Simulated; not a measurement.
System: Mg (space group Pm-3m).

How it was computed, with an electronic-structure code: plane-wave DFT, scalar-relativistic PAW made under PBE with cores redone for the functional, no dispersion; the given relaxed cell is scaled uniformly, energy at zero smearing counts from the unscaled cell, pressure at the given Fermi-Dirac smearing is positive in compression. All runs: no spin polarisation.

| setting | value |
| --- | --- |
| wave cutoff | 420 eV |
| smearing width | 0.1 eV |
| k mesh | 12×12×12 |

V(given) differs: revPBE 28.32 Å³/atom, RPBE 28.49 Å³/atom.

Predict the pressure against V/V(given), with one curve for each functional. The cases: revPBE; RPBE.

The fitted equilibrium volumes, smallest first, are revPBE 28.37, RPBE 28.55 Å³/atom. The fitted bulk moduli, smallest first, are RPBE 21.4, revPBE 21.6 GPa. For revPBE, the pressure falls from 3.63 GPa at V/V(given) 0.88 to −1.93 GPa at 1.12, and changes sign near 1.00. For RPBE, the pressure falls from 3.59 GPa at V/V(given) 0.88 to −1.91 GPa at 1.12, and changes sign near 1.00.

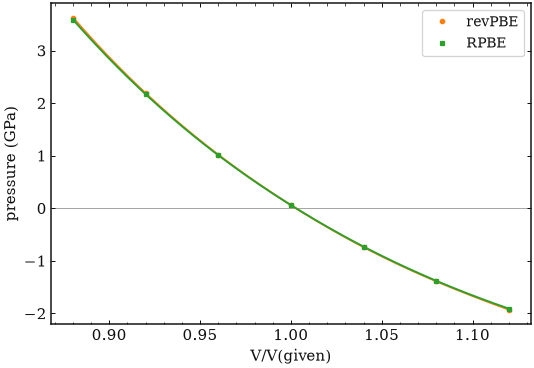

Wall-clock times: revPBE equation of state (7 runs), 0.58 to 0.85 s each on 2 threads of Arm Neoverse V2; RPBE equation of state (7 runs), 0.67 to 0.88 s each on 2 threads of Arm Neoverse V1. Each time covers all that its run computed. The hosts were shared, and the program was a development build.
